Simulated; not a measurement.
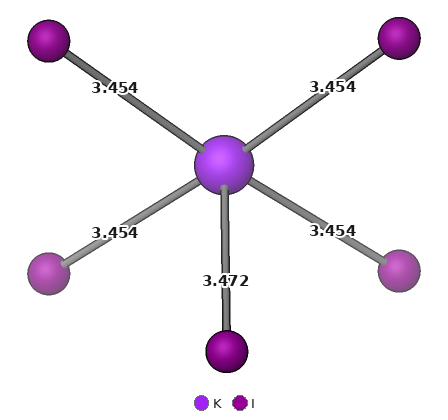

The surroundings of site K1 (at 0.500, 0.500, 0.336) in KI in space group I4/mmm, with bond lengths in Å.

Origin of the cell: the geometry relaxed with DFT, PBEsol, plane waves, PAW.

```
CELL_PARAMETERS angstrom
4.87878 0.00000 0.00000
0.00000 4.87878 0.00000
0.00000 0.00000 19.19146
ATOMIC_POSITIONS crystal
K 0.50000 0.50000 0.33607
K 0.00000 0.00000 0.16393
I 0.50000 0.50000 0.15516
I 0.00000 0.00000 0.34484
K 0.00000 0.00000 0.83607
K 0.50000 0.50000 0.66393
I 0.00000 0.00000 0.65516
I 0.50000 0.50000 0.84484
```

Bond valence s = exp((R0 − d)/b), R0 fitted to published crystal structures with b = 0.37 Å; R0 in Å: K+–I 2.916.

Q: Calculate the bond-valence sum of K1 from the bonds drawn.

A: 4 × 0.234 + 1 × 0.223 = 1.16 v.u., against a formal valence of 1: overbonded (bonds short for this ion) by 0.16.

Q: And over the whole structure?

A:
```tsv
site	x, y, z	formal valence	bond-valence sum	difference
K1	0.500, 0.500, 0.336	+1	1.16	0.16
I1	0.500, 0.500, 0.155	−1	1.16	0.16
```

These sums include all anions within 5 Å. The global instability index (root mean square of the differences over all atoms) is 0.16 v.u.: moderate strain, common in real structures.

Timing: the PBEsol relaxation behind this (4 atoms in its input) took 41 s of wall time on 2 threads of AMD EPYC 7R13 (Zen 3), with a peak memory of 0.71 GiB. Launch command: `dft run input.yaml --threads 2 --pin off --max-ram 29491MiB --backend cpu --events-out ev --progress --plain --runs-dir out`. The host was shared with other jobs. The program was a development build.
